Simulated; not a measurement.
Input of the run:

```
crystal:
  lattice:
    - [4.041386, 0.0, 0.0]
    - [0.0, 4.041386, 0.0]
    - [0.0, 0.0, 4.041386]
  atoms:
    - { symbol: Pt, position: [0.5, 0.5, 0.0] }
    - { symbol: Pt, position: [0.0, 0.5, 0.5] }
    - { symbol: Pt, position: [0.5, 0.0, 0.5] }
    - { symbol: Sn, position: [0.0, 0.0, 0.0] }
  symmetry: { tolerance: 0.0003 }
kpoints:
  mp_grid: { grid: [8, 8, 8], shift: [0, 0, 0] }
  band_path:
    path:
      - [0.0, 0.0, 0.0]
      - [0.0, 0.5, 0.0]
      - [0.5, 0.5, 0.0]
      - [0.0, 0.0, 0.0]
      - [0.5, 0.5, 0.5]
      - [0.0, 0.5, 0.0]
    npoints: 10
magnetization:
  spin_polarized: false
scf:
  occupations: { method: fermi_dirac }
  lower_state_search: "off"
  max_iter: 200
hamiltonian:
  pseudopotentials: { kind: paw }
  xc: r2scan
basis:
  ecutwfc: 500
  fft_grid_basis: typed
output:
  forces: true
  stress: true
  eigenvalues: true
  bader: true
  populations: true
  elf: true
  write_potential: true
  volumetric_format: npy
  dos:
    e_range: [-12, 8]
    de: 0.05
    projected: { site_lists: { Pt: [Pt], Sn: [Sn] } }
checkpoint:
  read: saved_state
```

Predict the main features of the band structure and density of states. The path is Γ–X–M–Γ–R–X.

A metal: bands cross the Fermi level along this path. The last band that the electron count would fill rises to 0.10 eV above the Fermi level at X, leaving holes there, and the next band dips to 0.38 eV below it at R, holding electrons: an overlap of 0.47 eV. At Γ the nearest levels lie 0.51 eV below and 0.09 eV above the Fermi level. The density of states at the Fermi level isn't well fixed here: it changes fast, and within 0.3 eV it runs from 0.59 to 1.9 per eV and cell.

The structure was built from a prototype or by substitution, so it need not be a known phase. Spin-orbit coupling is left out, which matters for Pt.

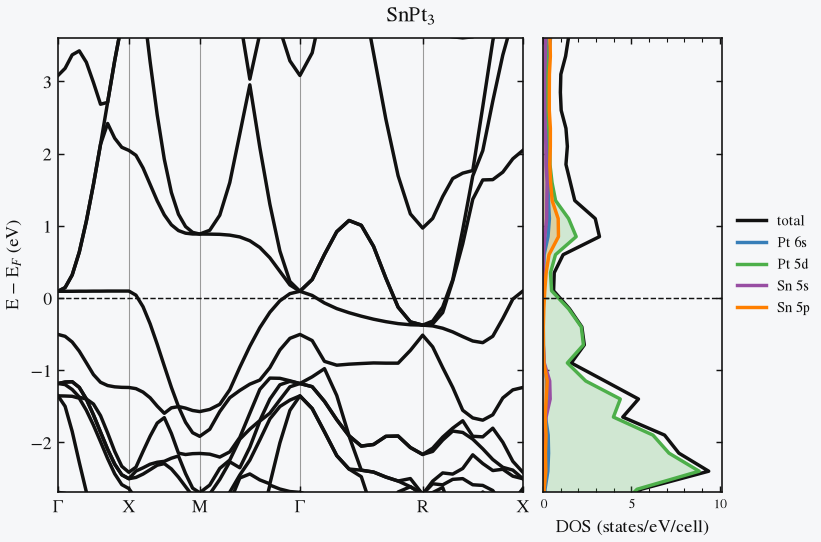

Band structure and density of states. Energies are counted from the Fermi level. The partial curves are projected on Löwdin-orthogonalised atomic shells.

The picture comes from a calculation with the program.

Run time: the run behind this (4 atoms in its input) took 22 s of wall time on one thread (processor not recorded). The program was a development build.
